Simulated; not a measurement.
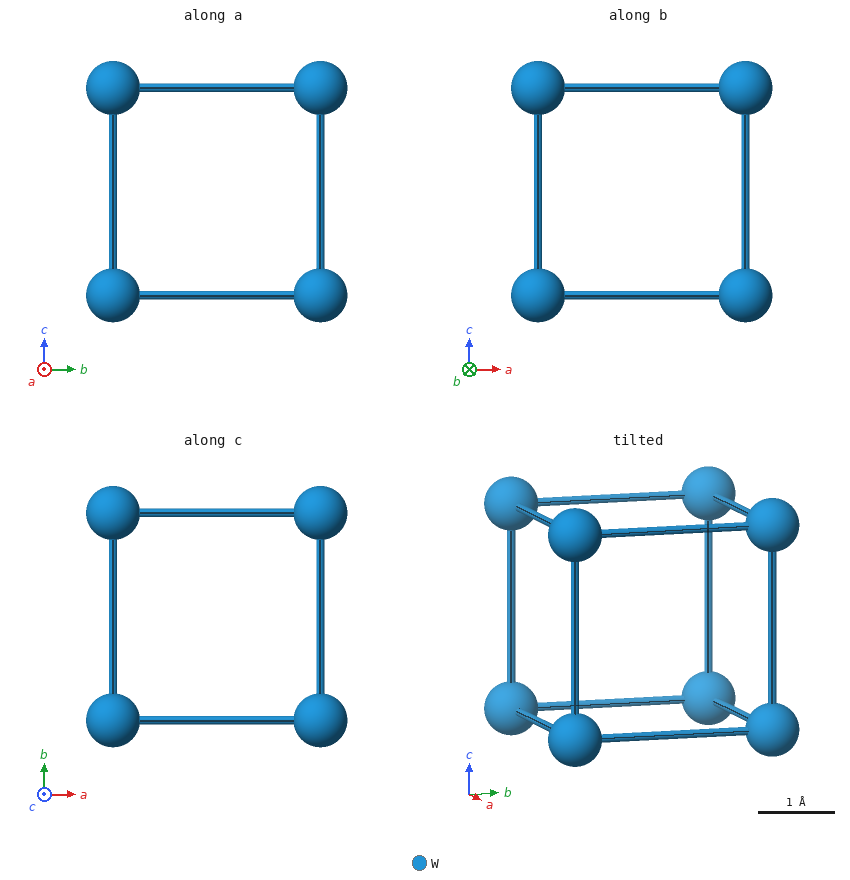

The image is a ball-and-stick drawing of a crystal, viewed along the a axis, along the b axis, along the c axis and slightly off an axis. The frame is the conventional unit cell; atoms at its boundary are shown with their periodic copies.

Lattice parameters: a = 2.7392 Å, b = 2.7392 Å, c = 2.7392 Å, α = 90.000°, β = 90.000°, γ = 90.000°.

Q: Put the structure into a CIF with its space group and independent sites.

A:
```cif
data_structure
_symmetry_space_group_name_H-M 'P m -3 m'
_symmetry_Int_Tables_number 221
_cell_length_a 2.7392
_cell_length_b 2.7392
_cell_length_c 2.7392
_cell_angle_alpha 90.000
_cell_angle_beta 90.000
_cell_angle_gamma 90.000
_cell_volume 20.55
loop_
_atom_site_label
_atom_site_type_symbol
_atom_site_symmetry_multiplicity
_atom_site_Wyckoff_symbol
_atom_site_fract_x
_atom_site_fract_y
_atom_site_fract_z
_atom_site_occupancy
W1 W 1 a 0.0000 0.0000 0.0000 1
```

It goes back to a structure type filled with this element by a generator (whether the element takes this form wasn't checked). Earlier steps of the study may have refined or changed the cell and positions. It went into a calculation with the program.

At this level of theory the cell isn't at rest (stretched, at -19 GPa), so its distances can differ from those at equilibrium, the more so the softer the solid.

Run time: the PBE equation of state behind this needed 3.6 s of wall time on one thread (processor not recorded). The program was a development build.
